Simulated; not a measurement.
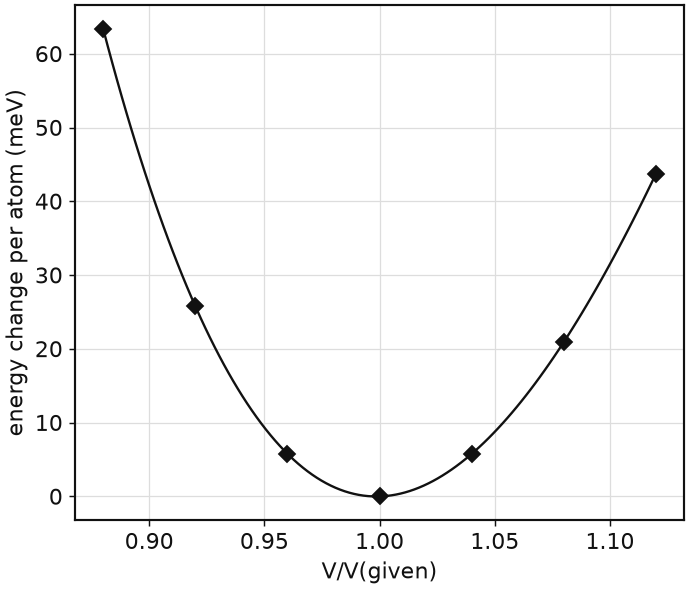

The figure shows the energy change per atom against V/V(given).

How it was computed, with an electronic-structure code: plane-wave DFT, scalar-relativistic PAW made under PBE with cores redone for the functional, no dispersion; the given relaxed cell is scaled uniformly, energy at zero smearing counts from the unscaled cell, pressure at the given Fermi-Dirac smearing is positive in compression. Level: revPBE, no spin polarisation.

For which of these solids was it computed?
A. Se, Fd-3m (No. 227), 32.7 Å³/atom
B. Sc, Pm-3m (No. 221), 27.2 Å³/atom
C. Sr, Pm-3m (No. 221), 61.4 Å³/atom

Answer. A, Se: energy change per atom from 0.00 meV to 63.41 meV, V0 32.61 Å³/atom, B0 35.5 GPa. The others give: Sr, energy change per atom from 0.00 meV to 18.95 meV, V0 60.51 Å³/atom, B0 6.52 GPa; Sc, energy change per atom from 0.00 meV to 44.40 meV, V0 27.11 Å³/atom, B0 33.3 GPa.

Timing: 21 timed runs behind this (revPBE equation of state) took 0.71 to 4.2 s of wall time each (median 1.7 s), on 2 threads (processor not recorded). The program was a development build.
